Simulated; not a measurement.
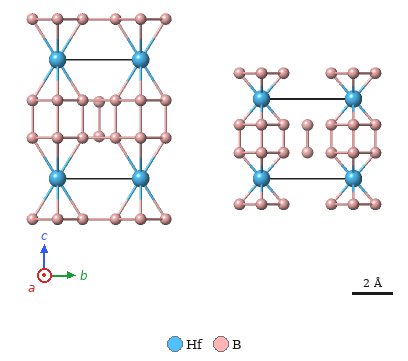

Two geometries of a crystal of HfB₁₀ (a generated structure, set up in P4/mmm) (coarse preliminary run), drawn at one scale. One is the start of a relaxation, the other its converged end. The picture is a ball-and-stick view of the cell of the calculation, seen along the a axis.

Level of theory: DFT PBE, scalar-relativistic, plane waves, PAW. Set-up: plane-wave cutoff 420 eV; k-point mesh 4 × 4 × 4; occupations gaussian; smearing width 0.1 eV; no spin polarisation; cell and atoms relaxed; force threshold 0.04 eV/Å; at most 70 steps.

> Which one is relaxed?

The left one is the relaxed one. After 14 accepted moves (16 points after the start) the energy has fallen by 38.284 eV per cell of the calculation. Largest force component: 13 eV/Å at the start, 0.014 eV/Å at the end. The pressure goes from 161.39 to 0.17 GPa. At 2 points the geometry stayed and the basis and grid were re-selected for the new cell (energy shift of 0.727 eV per cell of the calculation at most each time). The largest moves relative to the cell, 0.28 Å, are those of B atoms. Hf stays in place. The drawn cell changes as follows: a = b 4.628 → 4.187 Å (−9.5 %), c 4.010 → 5.985 Å (+49.3 %); the volume changes by +22.1 %. Among the contacts that change: B–B 2.412 → 1.667 Å, B–Hf 1.707 → 2.404 Å, B–B 2.111 → 2.598 Å, B–B 1.414 → 1.890 Å. New near contacts form: B–B (2.41 → 1.67 Å). Bond angles that change, for instance: Hf–B–B 139.5° → 148.4°, Hf–B–B 62.7° → 68.2°. The space group stays P4/mmm (No. 123).

Limits of the set-up: the k-point mesh may be coarse for a cell with partly filled bands.

The PBE cell relaxation behind this (11 atoms in its input) took 88 s on one thread of Arm Neoverse V1, with a peak memory of 0.4 GiB. The command was `dft run input.yaml --threads 1 --pin off --max-ram 2560MiB --backend cpu --events-out ev --progress --plain --runs-dir out`. The host was shared, so the time is rough. The program was a development build.
